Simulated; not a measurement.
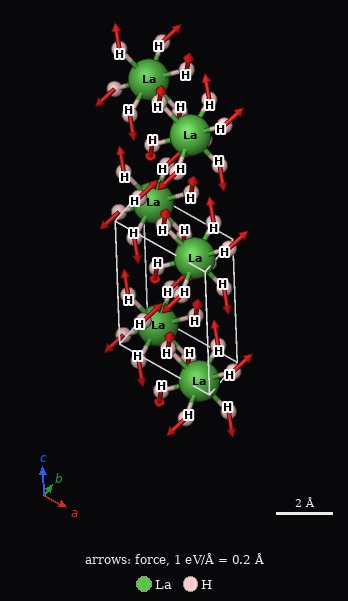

Starting geometry of crystalline LaH3 (built on the AlCl3-12 type type) with the computed forces as red arrows. A ball-and-stick model of the cell of the calculation, repeated 1 × 1 × 2 with one cell outlined, seen slightly off an axis.

These are results of an electronic-structure code, DFT, PBEsol, plane waves, PAW, not measurements. Settings: plane-wave cutoff 420 eV; k-point mesh 6 × 6 × 4; occupations fermi dirac; smearing width 0.03 eV; no spin polarisation; cell and atoms relaxed; force threshold 0.01 eV/Å; at most 120 steps.

### What follows when this structure is relaxed?

It isn't relaxed: the largest force vector, on H atoms, is 4.95 eV/Å. Measured relative to the changing cell, the final displacements run against the starting forces (cosine between the two patterns −0.36). The energy falls by 15.938 eV per cell of the calculation in 37 accepted moves (46 points after the start). Largest force component: 4.2 eV/Å at the start, 0.003 eV/Å at the end. Pressure: 51.16 GPa at the start and 0.02 GPa at the end. The line search rejected the trial steps at points 18, 21, 31, 35, 38, 39 of the run, counted from 0. The SCF was repeated 3 times at an unchanged geometry on a basis and grid sized afresh for the cell, which shifted the energy by 0.927 eV per cell of the calculation at most. The largest moves relative to the cell, 1.20 Å, are those of H atoms. Largest moves by element: H 1.20 Å, La 0.45 Å. The volume changes by +37.3 %, with a = b 4.623 → 5.892 Å (+27.5 %), c 4.885 → 3.855 Å (−21.1 %), α 98.8° → 107.7°, β 98.8° → 107.7°, γ 120.0° → 96.7°. Some distances before and after: H–La 3.628 → 2.328 Å, La–La 2.670 → 3.957 Å, La–La 2.667 → 3.841 Å, H–La 1.805 → 2.350 Å. New bonds form: H–La (3.63 → 2.33 Å). Among the angles between lasting bonds that change: H–La–H 94.0° → 176.0°, H–La–H 173.3° → 109.9°, H–La–H 90.7° → 139.6°. The space group stays C2/m (No. 12). Cost: 2.1 min on 2 threads of AMD EPYC 7R13 Processor (Zen 3), on a shared host, peak memory 0.64 GiB.
